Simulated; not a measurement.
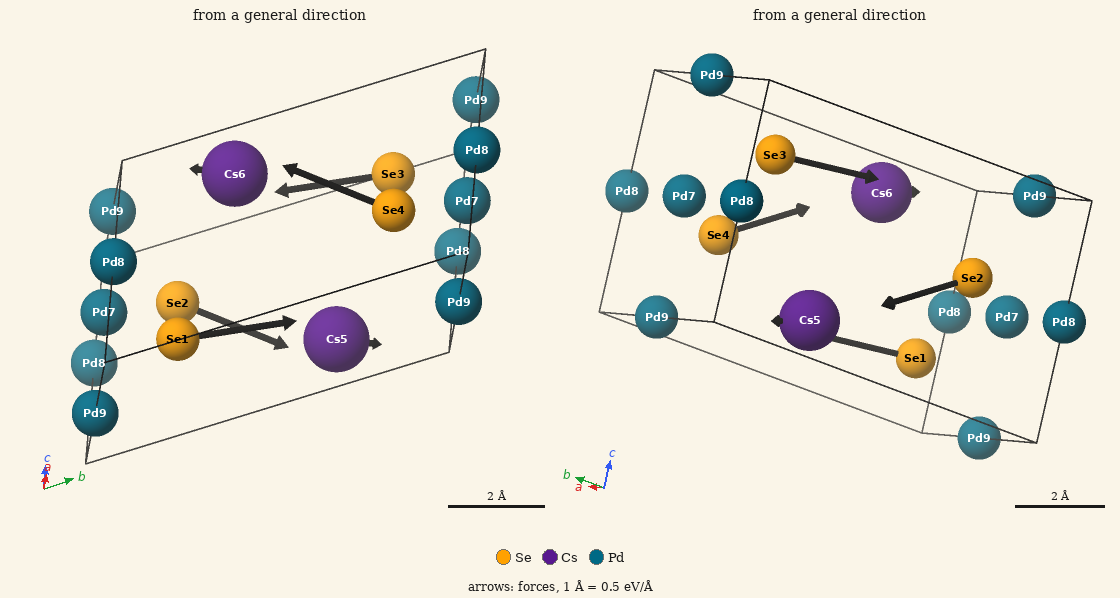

The image is a spheres-only drawing of a crystal, viewed from two general directions. The parallelepiped is the simulation cell. The arrows are the computed forces on the atoms.

System: Cs2Pd3Se4. Level of theory and settings: unnamed code, DFT, PAW plane waves, r2SCAN, a 500 eV plane-wave basis, k-grid 5×5×5, Fermi-Dirac smearing of 0.1 eV, no spin polarisation.

**Do the forces show a relaxed structure?**

No. The atoms still feel forces of up to about 1 eV/Å, far above a usual threshold of 0.01 to 0.03 eV/Å.

**Identify the atom with the maximum force.**

All Se atoms, about 1 eV/Å.

Origin: a generated cell, made by putting these elements into a known structure type (the compound may or may not exist in this form); unrelaxed. It was the input of a calculation with the program.

Timing: the run behind this (9 atoms in its input) took 2 min of wall time on one thread (processor not recorded). The program was a development build.
